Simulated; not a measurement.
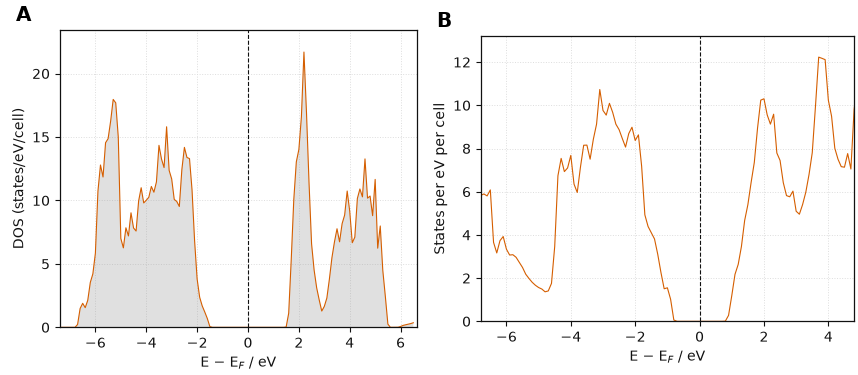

Two computed total densities of states (energies from the Fermi level, put mid-gap where there is a gap).

**Match each plot to its system.**
1. AlGa5P6, space group P-4m2, 12 atoms in the cell; PBE, the program
2. ZrTiO4, space group P2/c, 12 atoms in the cell; r2SCAN, the program

A is 2 (ZrTiO4: gap 3.0 eV, 12 atoms in the cell); B is 1 (AlGa5P6: gap 1.6 eV, 12 atoms in the cell).

Timing: of two timed runs behind this, the shorter took 77 s of wall time and the longer 7.6 min, on 1 to 4 threads of Arm Neoverse V2 or Intel Xeon at 2.5 GHz (Skylake/Cascade Lake). Shared hosts; development build.
